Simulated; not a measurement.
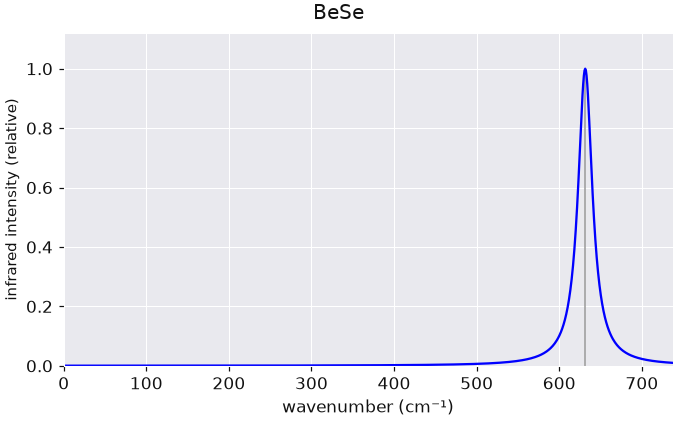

How it was computed, with an electronic-structure code: perturbation theory at the zone centre of a relaxed insulator, optical modes (intensities summed over a level), dielectric tensors and Born charges, a negative frequency is imaginary, spin-unpolarised plane waves. Level: PBEsol.

| setting | value |
| --- | --- |
| periodic directions | 3 |
| potentials | PAW |
| wave cutoff | 420 eV |
| k mesh | 6×6×4 |

Structure:
```cif
data_structure
_symmetry_space_group_name_H-M 'P 1'
_symmetry_Int_Tables_number 1
_cell_length_a 3.6792
_cell_length_b 3.6792
_cell_length_c 6.5305
_cell_angle_alpha 90.000
_cell_angle_beta 90.000
_cell_angle_gamma 120.000
_cell_volume 76.56
loop_
_atom_site_label
_atom_site_type_symbol
_atom_site_fract_x
_atom_site_fract_y
_atom_site_fract_z
_atom_site_occupancy
Be1 Be 0.33333 0.66667 0.25000 1
Be2 Be 0.66667 0.33333 0.75000 1
Se1 Se 0.66667 0.33333 0.25000 1
Se2 Se 0.33333 0.66667 0.75000 1
```

**Figure.** Infrared spectrum of the zone-centre phonons for BeSe, space group P6_3/mmc (No. 194) (cell built by us, not taken from a database). Lines are broadened by Lorentzians of 21 cm⁻¹ full width; the spectrum is scaled to its strongest line. These are zero-field (TO) frequencies; inactive modes don't show. Modes with imaginary frequency are left out of the spectrum.

Two modes are imaginary, the softest at 260.5i cm⁻¹, so the structure is dynamically unstable. The strongest infrared line is at 631.5 cm⁻¹, the only infrared-active level among the modes of real frequency.

Note: response not fully shown to be converged on the k mesh.

Input of the run:
```
crystal:
  lattice:
    - [3.6792150668, 0.0, 0.0]
    - [-1.8396075334, 3.1862937138, 0.0]
    - [0.0, 0.0, 6.5305217847]
  atoms:
    - { symbol: Be, position: [0.3333333333, 0.6666666667, 0.25] }
    - { symbol: Be, position: [0.6666666667, 0.3333333333, 0.75] }
    - { symbol: Se, position: [0.6666666667, 0.3333333333, 0.25] }
    - { symbol: Se, position: [0.3333333333, 0.6666666667, 0.75] }
kpoints:
  mp_grid: { grid: [6, 6, 4] }
hamiltonian:
  xc: pbesol
scf:
  occupations: { method: fixed }
phonons:
  method: dfpt
  dielectric: true
  qpoints: [[0, 0, 0]]
  rigid_motions: translations
```

The PBEsol phonon run behind this took 2.9 min of wall time on 2 threads (processor not recorded). The program was a development build.
